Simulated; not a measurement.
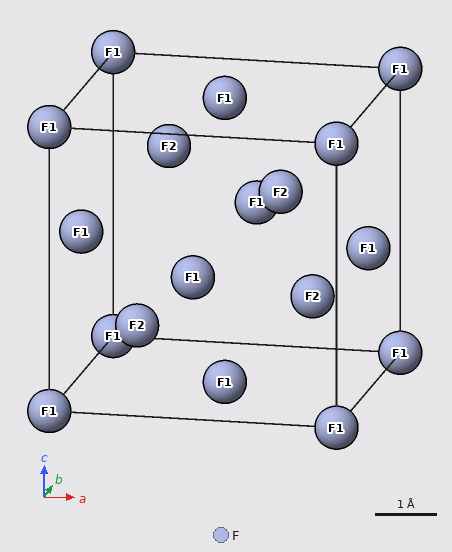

This is solid F (a generated structure, set up in Fd-3m). The picture is a ball-and-stick view of the conventional cell (4 times the calculation's cell), seen slightly off an axis. Lengths and directions refer to the drawn axes.

All numbers below come from DFT, PBE, PAW with the program's default frozen-core files, scalar-relativistic. Settings: plane-wave cutoff 420 eV; k-point mesh 16 × 16 × 16; occupations fermi dirac; smearing width 0.05 eV; no spin polarisation.

Change: All lengths are scaled by +0.7 % (volume +2.0 %), the atoms keeping their fractional coordinates. No relaxation follows.

What does the calculation give for the changed structure?

Answer. The space group stays Fd-3m (No. 227). It costs 1.1 meV per atom. Pressure: 0.0 GPa before, −0.7 GPa after. All forces vanish by symmetry.

Time and hardware: of two timed runs behind this (inputs of 2 atoms), the shorter took 3 s of wall time and the longer 29 s, on one thread (processor not recorded). The program was a development build.
